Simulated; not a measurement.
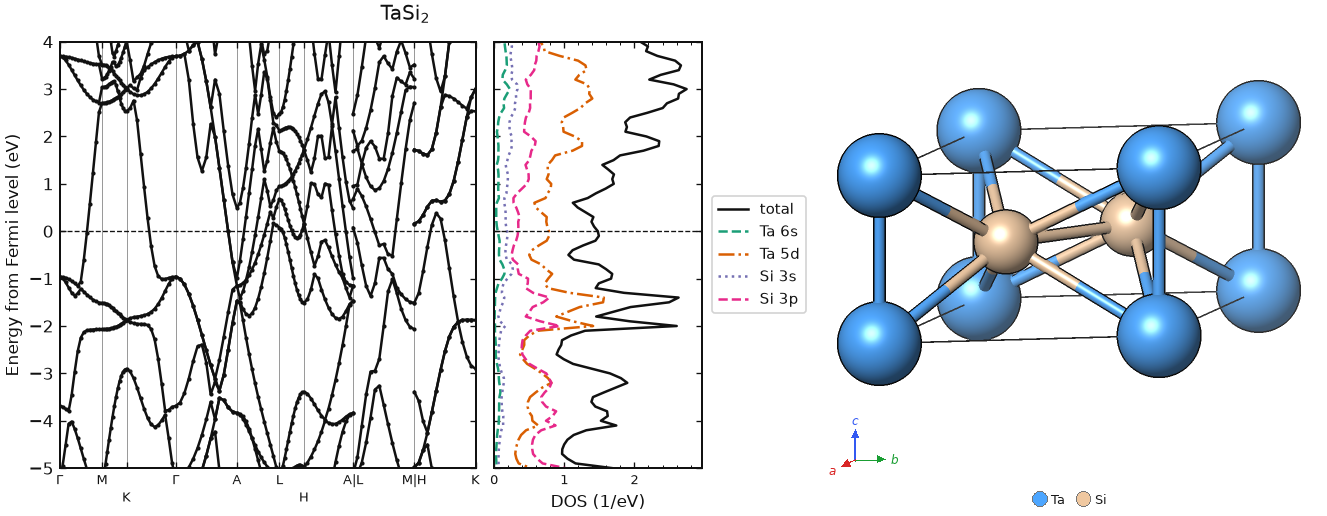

Band structure and density of states, beside the structure. Energies are counted from the Fermi level. The partial curves are projected on Löwdin-orthogonalised atomic shells.

This input was run:

```
crystal:
  lattice:
    - [4.4075040954, 0.0, 0.0]
    - [-2.2037520477, 3.8170105139, 0.0]
    - [0.0, 0.0, 2.6489483334]
  atoms:
    - { symbol: Ta, position: [0.0, 0.0, 0.0] }
    - { symbol: Si, position: [0.6666666667, 0.3333333333, 0.5] }
    - { symbol: Si, position: [0.3333333333, 0.6666666667, 0.5] }
basis:
  ecutwfc: 420
kpoints:
  mp_grid: { grid: [12, 12, 18] }
  band_path:
    path:
      - [[0.0, 0.0, 0.0], [0.5, 0.0, 0.0], [0.33333333, 0.33333333, 0.0], [0.0, 0.0, 0.0], [0.0, 0.0, 0.5], [0.5, 0.0, 0.5], [0.33333333, 0.33333333, 0.5], [0.0, 0.0, 0.5]]
      - [[0.5, 0.0, 0.5], [0.5, 0.0, 0.0]]
      - [[0.33333333, 0.33333333, 0.5], [0.33333333, 0.33333333, 0.0]]
    npoints: 14
hamiltonian:
  xc: pbe
scf:
  occupations: { method: gaussian, width: 0.1 }
  n_extra_bands: 7
output:
  forces: true
  stress: true
  eigenvalues: true
  populations: true
  dos: { projected: true, de: 0.02, nscf_kmesh: { grid: [15, 15, 22] } }
  bader: true
```

Launched with:
```bash
dft run input.yaml --threads 1 --pin off --max-ram 2560MiB --backend cpu --events-out ev --progress --plain --runs-dir out
```

Question: Metal, semiconductor or insulator?

Answer: A metal: 4 bands cross the Fermi level along this path.

Question: What is the density of states at the Fermi level?

Answer: The density of states at the Fermi level is about 1.4 per eV and cell (mean within 0.25 eV), or 0.48 per atom.

The structure is an invented one, so it need not be a known or stable phase. Spin-orbit coupling is left out, which matters for Ta.

Timing: the PBE single point behind this (3 atoms in its input) needed 25 s of wall time on one thread of Intel Xeon 6975P-C (Granite Rapids), with a peak memory of 0.5 GiB. The host was shared, so the time is rough. The program was a development build.
